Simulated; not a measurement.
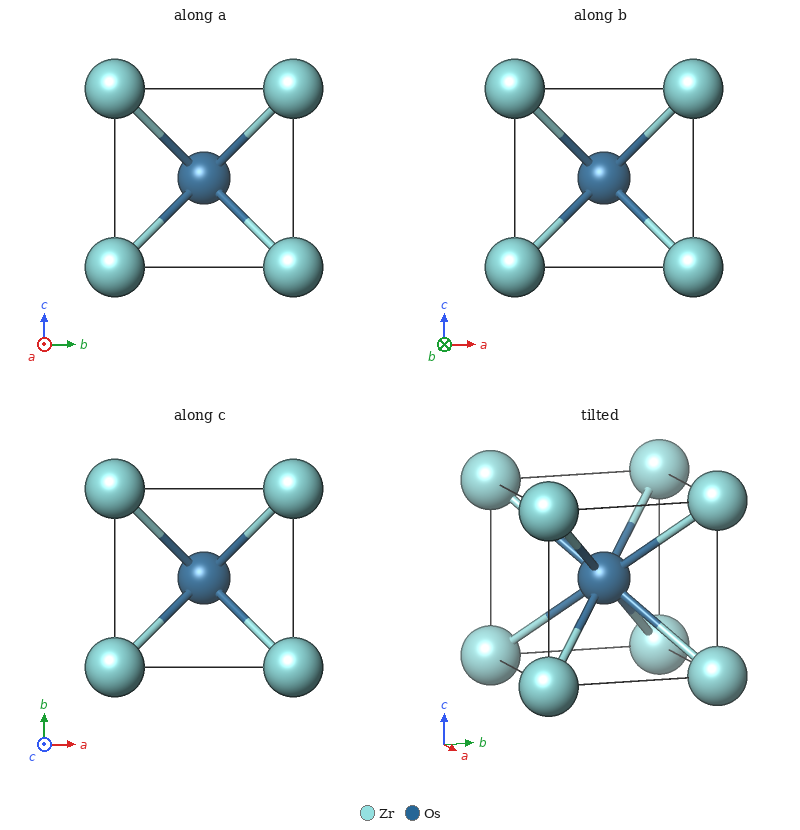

Figure: ball-and-stick view along the a axis, along the b axis, along the c axis and slightly off an axis. Lines trace the edges of the conventional unit cell.

Lattice parameters: a = 3.387 Å, b = 3.387 Å, c = 3.387 Å, α = 90.00°, β = 90.00°, γ = 90.00°.

Question: From the views, write a table of Wyckoff sites.

Answer: Space group Pm-3m (No. 221).
```json
{"atom": "Zr", "site": "1a", "x": "0.0000", "y": "0.0000", "z": "0.0000"}
{"atom": "Os", "site": "1b", "x": "0.5000", "y": "0.5000", "z": "0.5000"}
```

The structure was taken from a structure type known for this compound. The cell was then strained or its atoms displaced on purpose. It was run through an electronic-structure code as a DFT input.

At this level of theory the cell isn't at rest (stretched, at -16 GPa), so its distances can differ from those at equilibrium, the more so the softer the solid.

The PBE single point behind this (2 atoms in its input) took 1.6 s of wall time on 2 threads of Arm Neoverse V1, with a peak memory of 0.33 GiB. The host was shared with other jobs. The program was a development build.
